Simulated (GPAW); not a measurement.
# GaN (P-6m2) in GPAW: convergence with plane-wave cutoff (eV)

Aim: find how far plane-wave cutoff (eV) must go before the results for GaN settle, at PBEsol. This setting moves, with any that are tied to it; all else stays.

Everything below comes from runs of GPAW 26.7.0. Logs are shortened: lines on timing, memory, paths and dates and some standing lists are left out, and cuts for length are marked. The log counts tension as positive stress, the text compression.

## 1. The crystal as given

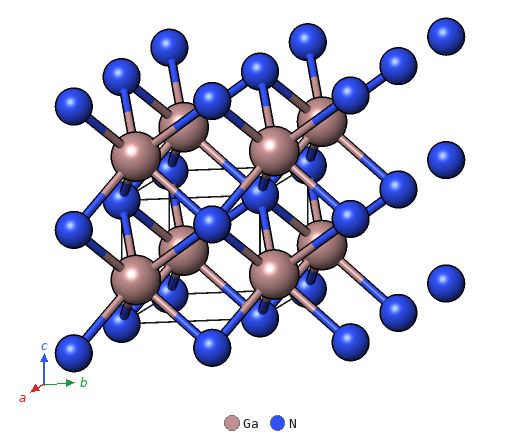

The structure, seen slightly off an axis (gallium pink, nitrogen blue).

The cell was built by a generator and needn't be a form met in nature.

## 2. With plane-wave cutoff (eV) 300

The input, run.py:

```python
from ase.dft.bandgap import bandgap
from ase.io import read, write
from ase.units import GPa
from gpaw import GPAW, PW, setup_paths

setup_paths.insert(0, '.')

atoms = read('POSCAR')

calc = GPAW(mode=PW(300),
            xc='PBEsol',
            kpts={'size': (8, 8, 8), 'gamma': True},
            occupations={'name': 'fermi-dirac', 'width': 0.05},
            nbands=11,
            convergence={'density': 1e-05, 'energy': 1e-05},
            maxiter=100,
            txt='gpaw.txt')
atoms.calc = calc
energy = atoms.get_potential_energy()
forces = atoms.get_forces()
stress = atoms.get_stress()
calc.write('gs.gpw')
write('result.traj', atoms)
print(f'Energy: {energy:.6f} eV')
print('Forces (eV/A):')
print(forces.round(4))
print('Stress (GPa):', (stress / GPa).round(3))
print('Fermi level:', round(calc.get_fermi_level(), 4), 'eV')
print(f'Gap: {bandgap(calc)[0]:.4f} eV, direct: {bandgap(calc, direct=True)[0]:.4f} eV')
```

The input, POSCAR:

```
GaN
1.0
    2.9806400175      0.0000000000      0.0000000000
   -1.4903200088      2.5813099747      0.0000000000
    0.0000000000      0.0000000000      2.6833700000
Ga N
1 1
Direct
    0.6666700000      0.3333300000      0.5000000000
    0.0000033333     -0.0000033333      0.0000000000
```

Potentials or basis: PAW data sets generated in the run's folder for this functional, pw.

Run with:

```bash
$ gpaw-setup -f PBEsol Ga N
$ OMP_NUM_THREADS=1 python run.py
```

Run time: 7.9 s. Hardware: 1 thread of Arm Neoverse V2, shared host; peak memory 0.13 GiB.

What came out:

```
Free energy            : -6.3276 eV
Pressure               : -70.1 GPa
Band gap on the k mesh : none (metal or under the smearing width)
```

## 3. With plane-wave cutoff (eV) 350

Edit run.py of step 2 so:

```diff
@@ -9,3 +9,3 @@
 
-calc = GPAW(mode=PW(300),
+calc = GPAW(mode=PW(350),
             xc='PBEsol',
```

POSCAR is that of step 2.

Potentials or basis: PAW data sets generated in the run's folder for this functional, pw.

Run with:

```bash
$ gpaw-setup -f PBEsol Ga N
$ OMP_NUM_THREADS=1 python run.py
```

It took 8.9 s on 1 thread of Arm Neoverse V2, shared host; peak memory 0.13 GiB.

Results:

```
Free energy            : -8.3291 eV
Pressure               : -56.4 GPa
Band gap on the k mesh : none (metal or under the smearing width)
```

## 4. With plane-wave cutoff (eV) 400

Edit run.py of step 3 so:

```diff
@@ -9,3 +9,3 @@
 
-calc = GPAW(mode=PW(350),
+calc = GPAW(mode=PW(400),
             xc='PBEsol',
```

POSCAR is that of step 3.

Run with:

```bash
$ gpaw-setup -f PBEsol Ga N
$ OMP_NUM_THREADS=1 python run.py
```

Run time: 9.6 s. Hardware: 1 thread of Arm Neoverse V2, shared host; peak memory 0.13 GiB.

What came out:

```
Free energy            : -9.5681 eV
Pressure               : -42.5 GPa
Band gap on the k mesh : none (metal or under the smearing width)
```

## 5. With plane-wave cutoff (eV) 500

Edit run.py of step 4 so:

```diff
@@ -9,3 +9,3 @@
 
-calc = GPAW(mode=PW(400),
+calc = GPAW(mode=PW(500),
             xc='PBEsol',
```

POSCAR is that of step 4.

Run with:

```bash
$ gpaw-setup -f PBEsol Ga N
$ OMP_NUM_THREADS=1 python run.py
```

Wall time 11 s (1 thread of Arm Neoverse V2, shared host); peak memory 0.14 GiB.

What came out:

| Item | Value |
| --- | --- |
| Free energy | -10.8170 eV |
| Pressure | -21.2 GPa |
| Band gap on the k mesh | none (metal or under the smearing width) |

## 6. With plane-wave cutoff (eV) 600

Edit run.py of step 5 so:

```diff
@@ -9,3 +9,3 @@
 
-calc = GPAW(mode=PW(500),
+calc = GPAW(mode=PW(600),
             xc='PBEsol',
```

POSCAR is that of step 5.

Potentials or basis: PAW data sets generated in the run's folder for this functional, pw.

Run with:

```bash
$ gpaw-setup -f PBEsol Ga N
$ OMP_NUM_THREADS=1 python run.py
```

Wall time 15 s (1 thread of Arm Neoverse V2, shared host); peak memory 0.15 GiB.

Results (log left out):

```yaml
Free_energy: -11.2264 eV
Pressure: -10.8 GPa
Band_gap_on_the_k_mesh: none (metal or under the smearing width)
```

## 7. With plane-wave cutoff (eV) 700

Edit run.py of step 6 so:

```diff
@@ -9,3 +9,3 @@
 
-calc = GPAW(mode=PW(600),
+calc = GPAW(mode=PW(700),
             xc='PBEsol',
```

POSCAR is that of step 6.

Run with:

```bash
$ gpaw-setup -f PBEsol Ga N
$ OMP_NUM_THREADS=1 python run.py
```

Run time: 17 s. Hardware: 1 thread of Arm Neoverse V2, shared host; peak memory 0.16 GiB.

Results (log left out):

- Free energy: -11.3581 eV
- Pressure: -6.3 GPa
- Band gap on the k mesh: none (metal or under the smearing width)

## 8. With plane-wave cutoff (eV) 800

Edit run.py of step 7 so:

```diff
@@ -9,3 +9,3 @@
 
-calc = GPAW(mode=PW(700),
+calc = GPAW(mode=PW(800),
             xc='PBEsol',
```

POSCAR is that of step 7.

Run with:

```bash
$ gpaw-setup -f PBEsol Ga N
$ OMP_NUM_THREADS=1 python run.py
```

It took 18 s on 1 thread of Arm Neoverse V2, shared host; peak memory 0.17 GiB.

Results (log left out):

```
Free energy            : -11.3911 eV
Pressure               : -4.7 GPa
Band gap on the k mesh : none (metal or under the smearing width)
```

## 9. With plane-wave cutoff (eV) 1000

Edit run.py of step 8 so:

```diff
@@ -9,3 +9,3 @@
 
-calc = GPAW(mode=PW(800),
+calc = GPAW(mode=PW(1000),
             xc='PBEsol',
```

POSCAR is that of step 8.

Potentials or basis: PAW data sets generated in the run's folder for this functional, pw.

Run with:

```bash
$ gpaw-setup -f PBEsol Ga N
$ OMP_NUM_THREADS=1 python run.py
```

Wall time 26 s (1 thread of Arm Neoverse V2, shared host); peak memory 0.19 GiB.

Results (log left out):

| Item | Value |
| --- | --- |
| Free energy | -11.4010 eV |
| Pressure | -4.1 GPa |
| Band gap on the k mesh | none (metal or under the smearing width) |

## 10. With plane-wave cutoff (eV) 1200

Edit run.py of step 9 so:

```diff
@@ -9,3 +9,3 @@
 
-calc = GPAW(mode=PW(1000),
+calc = GPAW(mode=PW(1200),
             xc='PBEsol',
```

POSCAR is that of step 9.

Potentials or basis: PAW data sets generated in the run's folder for this functional, pw.

Run with:

```bash
$ gpaw-setup -f PBEsol Ga N
$ OMP_NUM_THREADS=1 python run.py
```

gpaw.txt:

```text
__  _  _
 | _ |_)|_||  |
 |__||  | ||/\| - 26.7.0

Input parameters:
  mode=PW(ecut=1200.0),
  convergence={'density': 1e-05, 'energy': 1e-05},
  kpts=MonkhorstPack(size=(8, 8, 8), gamma=True),
  maxiter=100,
  nbands=11,
  occupations=Occupations(name='fermi-dirac', width=0.05),
  xc=XC(name='PBEsol')

Diagonalizing LCAO Hamiltonian
Converting LCAO to pw mode

           Ga

       N

Atoms  # Å, Bohr magnetons
|   | symbol |        x |         y |        z |    initial magnetic moments |
|---|--------|----------|-----------|----------|-----------------------------|
| 0 |     Ga | 1.490335 |  0.860428 | 1.341685 | ( 0.0000,  0.0000,  0.0000) |
| 1 |      N | 0.000015 | -0.000009 | 0.000000 | ( 0.0000,  0.0000,  0.0000) |

Unit cell  # Å
| periodic |         x |        y |        z |  lengths |     angles |
|----------|-----------|----------|----------|----------|------------|
|      yes |  2.980640 | 0.000000 | 0.000000 | 2.980640 |  90.000000 |
|      yes | -1.490320 | 2.581310 | 0.000000 | 2.980640 |  90.000000 |
|      yes |  0.000000 | 0.000000 | 2.683370 | 2.683370 | 120.000000 |

Number of symmetries: 4
Symmetry operations  # r_c * U_cc + t_c -> r_c
|   | kind |            matrix            |
|---|------|------------------------------|
| 0 |  E   |  1, 0, 0,  0, 1, 0,  0, 0, 1 |
| 1 |  σ   |  1, 0, 0,  0, 1, 0,  0, 0,-1 |
| 2 |  σ   |  0,-1, 0, -1, 0, 0,  0, 0, 1 |
| 3 |  C2  |  0,-1, 0, -1, 0, 0,  0, 0,-1 |

BZ-sampling:
  Number of BZ points: 512
  Number of IBZ points: 105

  Monkhorst-Pack size: [8, 8, 8]
  Monkhorst-Pack shift: [0.0625, 0.0625, 0.0625]

K-points  # in reciprocal-cell coordinates
|     |                                coordinates |     weight |
|-----|--------------------------------------------|------------|
|   0 | (  0.00000000,   0.00000000,   0.00000000) | 0.00195312 |
|   1 | (  0.00000000,   0.00000000,   0.12500000) | 0.00390625 |
|   2 | (  0.00000000,   0.00000000,   0.25000000) | 0.00390625 |
|   3 | (  0.00000000,   0.00000000,   0.37500000) | 0.00390625 |
|   4 | (  0.00000000,   0.00000000,   0.50000000) | 0.00195312 |
|   5 | (  0.12500000,  -0.12500000,   0.00000000) | 0.00390625 |
[... 89 lines left out ...]
  Maximum mixing coefficient: 0.75
  Old densities: 10
  SVD Regularization: 0.005
  Good broyden scale: 1.0
  Trust region scale: 1.0
  Backstep threshold: 4.0
  History deletion threshold: 6.0
  Fourier metric: weight=20.0, sigma=0.015

occupation numbers:
  Fermi-Dirac:
    width: 0.0500  # eV

poisson solver:
  ecut: 9600.0  # eV

xc functional:
  name: PBEsol with 2 nearest neighbor stencil

convergence criteria:
- Maximum integral of absolute [dens]ity change: 1e-05 electrons / valence electron
- Maximum [total energy] change in last 3 cyles: 1e-05 eV / valence electron
- Maximum integral of absolute [eigenst]ate change: 4e-08 eV^2 / valence electron
maximum number of iterations: 100

SCF iterations
|iter     | |      energy | eigst |  dens |
|---------|-|-------------|-------|-------|
|iter:   1| |  -13.032528 | +0.06 |       |
|iter:   2| |  -12.579898 | -1.99 | -0.59 |
|iter:   3| |  -11.415730 | -1.05 | -0.65 |
|iter:   4| |  -11.403638 | -2.93 | -1.38 |
|iter:   5| |  -11.400592 | -3.57 | -1.61 |
|iter:   6| |  -11.400562 | -5.20 | -2.62 |
|iter:   7| |  -11.400567c| -6.12 | -3.11 |
|iter:   8| |  -11.400569c| -7.85c| -3.92 |
|iter:   9| |  -11.400569c| -8.31c| -4.86 |
|iter:  10| |  -11.400569c| -9.30c| -5.45c|

Converged in 10 steps
Energy contributions relative to reference atoms: (reference = -54320.405483)

Energy contributions:
  Kinetic:          18.055564
  Coulomb:         -14.529552
  Zero:              0.169453
  External:          0.000000
  Xc:              -15.094100
  Entropy:          -0.003866
  Spinorbit:         0.000000
  ----------------------------
  Free energy:     -11.402502
  Extrapolated:    -11.400569

dipole moment: (-9.087091, 5.246409, -6.679106)  # |e|*Ang

Fermi level: 8.700
Eigenvalues  # (at kpt = [0.000, 0.000, 0.000])
| band index |      eig [eV] | occ [0-2] |
|------------|---------------|-----------|
|          0 |        -8.528 |     2.000 |
|          1 |         7.425 |     2.000 |
|          2 |         7.683 |     2.000 |
|          3 |         7.683 |     2.000 |
|          4 |         8.415 |     1.993 |
|          5 |        18.158 |     0.000 |
|          6 |        18.158 |     0.000 |
|          7 |        19.038 |     0.000 |
|          8 |        23.145 |     0.000 |
|          9 |        24.172 |     0.000 |
|         10 |        27.891 |     0.000 |

No gap
No difference between direct/indirect transitions

Forces  # eV/Ang
|        x |        y |       z |
|----------|----------|---------|
| -0.00000 |  0.00000 | 0.00000 |  # Ga   0
|  0.00000 | -0.00000 | 0.00000 |  # N    1

Stress tensor  # eV/Ang^3
|         x |         y |        z |
|-----------|-----------|----------|
|  0.022769 | -0.000000 | 0.000000 |
| -0.000000 |  0.022769 | 0.000000 |
|  0.000000 |  0.000000 | 0.031683 |

# Writing to gs.gpw (mode='')
```

Wall time 33 s (1 thread of Arm Neoverse V2, shared host); peak memory 0.22 GiB.

What came out:

```
Free energy            : -11.4025 eV
Pressure               : -4.1 GPa
Band gap on the k mesh : none (metal or under the smearing width)
```

## 11. The series at a glance

| plane-wave cutoff (eV) | energy less the tightest run, at zero smearing (meV/atom) | pressure (GPa) | SCF cycles | CPU time (s) | peak memory (GiB) |
| --- | --- | --- | --- | --- | --- |
| 300 | 2537.73 | -70.08 | 10 | 7.9 | 0.13 |
| 350 | 1536.69 | -56.37 | 10 | 8.9 | 0.13 |
| 400 | 917.48 | -42.48 | 10 | 9.6 | 0.13 |
| 500 | 292.76 | -21.21 | 10 | 11 | 0.14 |
| 600 | 88.10 | -10.77 | 10 | 15 | 0.15 |
| 700 | 22.21 | -6.25 | 10 | 17 | 0.16 |
| 800 | 5.72 | -4.73 | 10 | 18 | 0.17 |
| 1000 | 0.75 | -4.14 | 10 | 26 | 0.19 |
| 1200 | 0.00 | -4.12 | 10 | 33 | 0.22 |

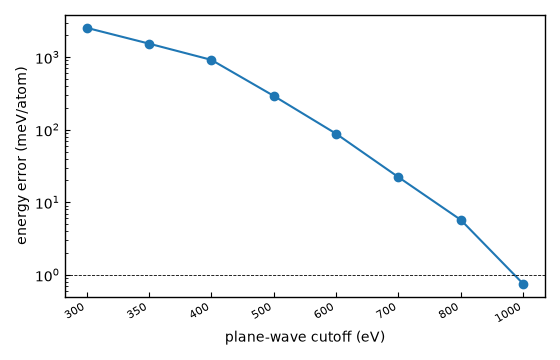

Size of the energy error against the tightest run, which is left out; errors under 0.01 meV/atom are drawn at 0.01, and the dashed line marks 1 meV/atom.

Against the tightest run, the energy stays within 1 meV/atom from 1000 on; the pressure stays within 0.1 GPa from 1000 on. The tightest run that finished is the yardstick and may itself not be fully converged.
